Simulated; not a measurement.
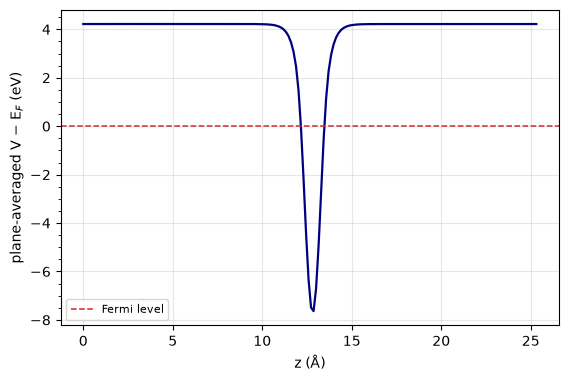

Figure. NaCl. Plane average of the electrostatic potential energy of an electron across the slab.

A structure generated by program, which may or may not match a known phase.

The calculation used an electronic-structure code, DFT PBE, scalar-relativistic, plane waves, PAW.

Core electrons are frozen (PAW), and the valence fields are smoothed inside the atomic spheres.

Q: How far above the Fermi level of the calculation is the vacuum level?

A: 4.2 eV. The slab has a gap, so where the Fermi level lies in it, or at its edge, is a convention, and this isn't a work function in the metallic sense.

Q: How thick is the slab, and how wide the vacuum?

A: The outermost nuclei are 0.0 Å apart, in 1 atomic plane; the rest of the cell's height, 25.5 Å, is vacuum.

Time and hardware: the PBE cell relaxation behind this (2 atoms in its input) took 20 s of wall time on one thread of Arm Neoverse V2, with a peak memory of 0.47 GiB. The host was shared, and the program was a development build.
